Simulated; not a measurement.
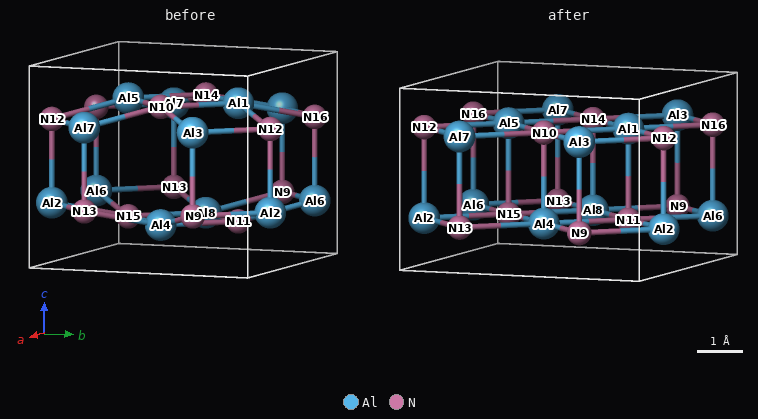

The structure of a crystal of AlN (a generated structure, set up in P4_2/nmc) (coarse preliminary run) before (left) and after (right) a relaxation, at one scale.

A ball-and-stick model of the cell of the calculation, seen slightly off an axis.

The calculation used DFT PBE, scalar-relativistic, plane waves, PAW.

The input:
```yaml
crystal:
  lattice:
    - [5.24702129, 0.0, 0.0]
    - [0.0, 5.24702129, 0.0]
    - [0.0, 0.0, 4.51562946]
  atoms:
    - { symbol: Al, position: [0.5, 0.7519741, 0.79270727] }
    - { symbol: Al, position: [0.7480259, 0.0, 0.29270727] }
    - { symbol: Al, position: [0.0, 0.7480259, 0.70729273] }
    - { symbol: Al, position: [0.7519741, 0.5, 0.20729273] }
    - { symbol: Al, position: [0.5, 0.2480259, 0.79270727] }
    - { symbol: Al, position: [0.2519741, 0.0, 0.29270727] }
    - { symbol: Al, position: [0.0, 0.2519741, 0.70729273] }
    - { symbol: Al, position: [0.2480259, 0.5, 0.20729273] }
    - { symbol: "N", position: [0.0, 0.7480259, 0.29270727] }
    - { symbol: "N", position: [0.7519741, 0.5, 0.79270727] }
    - { symbol: "N", position: [0.5, 0.7519741, 0.20729273] }
    - { symbol: "N", position: [0.7480259, 0.0, 0.70729273] }
    - { symbol: "N", position: [0.0, 0.2519741, 0.29270727] }
    - { symbol: "N", position: [0.2480259, 0.5, 0.79270727] }
    - { symbol: "N", position: [0.5, 0.2480259, 0.20729273] }
    - { symbol: "N", position: [0.2519741, 0.0, 0.70729273] }
basis:
  ecutwfc: 420
kpoints:
  mp_grid: { grid: [4, 4, 4] }
hamiltonian:
  xc: pbe
scf:
  occupations: { method: gaussian, width: 0.1 }
  lower_state_search: "off"
output:
  forces: true
  stress: true
  eigenvalues: true
relax:
  adjacent_minimum: "off"
  f_tol: 0.04
  max_steps: 70
  cell: { stress_tol: 0.4 }
```

Launched with:
```bash
dft run input.yaml --threads 1 --pin off --max-ram 2560MiB --backend cpu --events-out ev --progress --plain --runs-dir out
```

Q: Describe what moved and what it gained.

A: The largest moves relative to the cell, 0.17 Å, are those of 16 atoms (Al1, Al2, Al3, Al4 and others). Al8 goes along +c. By element the largest moves are Al 0.17 Å, N 0.17 Å. Cell: a = b 5.247 → 5.753 Å (+9.7 %), c 4.516 → 4.071 Å (−9.8 %). Volume +8.4 %. Near-neighbour distances that change, for instance: Al1–N11 2.644 → 2.036 Å, Al1–N10 1.870 → 2.034 Å, Al1–N11 (another image) 1.872 → 2.035 Å, Al1–N12 1.880 → 2.034 Å. New near contacts form: Al1–N11 (2.64 → 2.04 Å), Al2–N12 (2.64 → 2.04 Å), Al3–N9 (2.64 → 2.04 Å), Al4–N10 (2.64 → 2.04 Å). Among the angles between lasting bonds that change: N9–Al3–N10 101.8° → 90.0°, Al1–N12–Al2 101.8° → 90.0°, N10–Al3–N16 168.2° → 180.0°. The space group (tolerance 0.01 Å) goes from P4_2/nmc (No. 137) to Fm-3m (No. 225). After 7 accepted moves (9 points after the start) the energy has fallen by 322 meV per atom. The largest force component goes from 1.6 to 0.0066 eV/Å. Pressure: 54.03 GPa at the start and 0.22 GPa at the end. At 2 points the geometry stayed and the basis and grid were re-selected for the new cell (energy shift of 12.4 meV per atom at most each time).

Time and hardware: the PBE cell relaxation behind this (16 atoms in its input) needed 88 s of wall time on one thread of Arm Neoverse V1, with a peak memory of 0.41 GiB. The host was shared with other jobs. The program was a development build.
